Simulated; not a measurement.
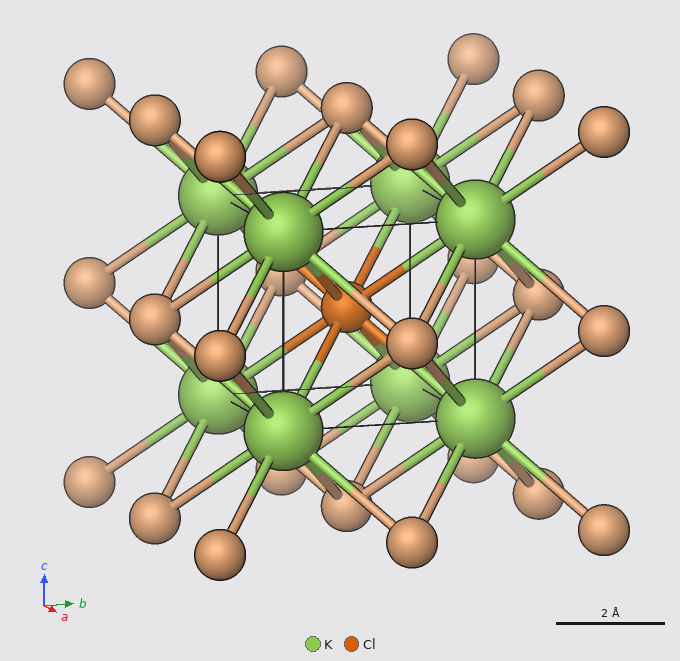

Shown here is a ball-and-stick view of the crystal, taken slightly off an axis. The frame is the conventional unit cell; atoms at its boundary are shown with their periodic copies. Bonded atoms from the next cells complete the picture, in fainter colours.

KCl, caesium chloride (CsCl, B2) type, space group Pm-3m (No. 221), a = 3.771 Å, b = 3.771 Å, c = 3.771 Å, α = 90.00°, β = 90.00°, γ = 90.00°. Starting structure: a structure type filled with these elements by a generator (whether the compound takes this form wasn't checked). Earlier steps of the study may have refined or changed the cell and positions. It was the input of a calculation with the program.

This one geometry was computed with an electronic-structure code (DFT, plane waves, PAW) at six levels of theory: r2SCAN, dielectric-dependent PBE0 (fraction 1/eps_inf of PBE), PBE0, r2SCAN0, Hartree-Fock and PBE. It was relaxed beforehand with r2SCAN.

Q: Which level gives the highest pressure at this volume, and what does that say about its equilibrium volume?

A: Highest: Hartree-Fock (3.0 GPa), which points to the largest equilibrium volume. Lowest, with the smallest volume: r2SCAN (0.0 GPa), dielectric-dependent PBE0 (fraction 1/eps_inf of PBE) (0.3 GPa) and r2SCAN0 (-0.2 GPa). Levels within 0.5 GPa of each other can't be told apart.

Q: How does the band gap change with the level of theory?

A: PBE: a gap of 5.03 eV, indirect; r2SCAN: a gap of 5.80 eV, indirect; PBE0: a gap of 7.09 eV, indirect; r2SCAN0: a gap of 7.53 eV, indirect; dielectric-dependent PBE0 (fraction 1/eps_inf of PBE): a gap of 8.22 eV, indirect; Hartree-Fock: a gap of 13.59 eV, indirect.

Q: Collect the results in a table.

A:
| level | cutoff (eV) | k-mesh of the run's cell | gap (eV) | pressure (GPa) |
| --- | --- | --- | --- | --- |
| r2SCAN | 500 | 8×8×8 | 5.80 | 0.0 |
| dielectric-dependent PBE0 (fraction 1/eps_inf of PBE) | 420 | 6×6×6 | 8.22 | 0.3 |
| PBE0 | 420 | 6×6×6 | 7.09 | 0.6 |
| r2SCAN0 | 500 | 6×6×6 | 7.53 | -0.2 |
| Hartree-Fock | 420 | 6×6×6 | 13.59 | 3.0 |
| PBE | 420 | 8×8×8 | 5.03 | 1.1 |

Gaps are taken on the k-mesh, the band path or extra points of each run.

Cost: 6 timed runs behind this (inputs of 2 atoms) needed 5.9 s to 3.2 min of wall time each (median 1.8 min), on 2 threads of Intel Xeon at 2.5 GHz (Skylake/Cascade Lake). Of these: PBE band structure, 5.9 s; r2SCAN single point, 9.7 s; r2SCAN0 single point, 2.3 min; PBE0 single point, 3.2 min. Launch command: `dft run input.yaml --threads 2 --pin off --max-ram 2211MiB --backend cpu --events-out ev --progress --plain --runs-dir out`. The times give a sense of scale, and aren't a controlled comparison. The hosts were shared, and the program was a development build.
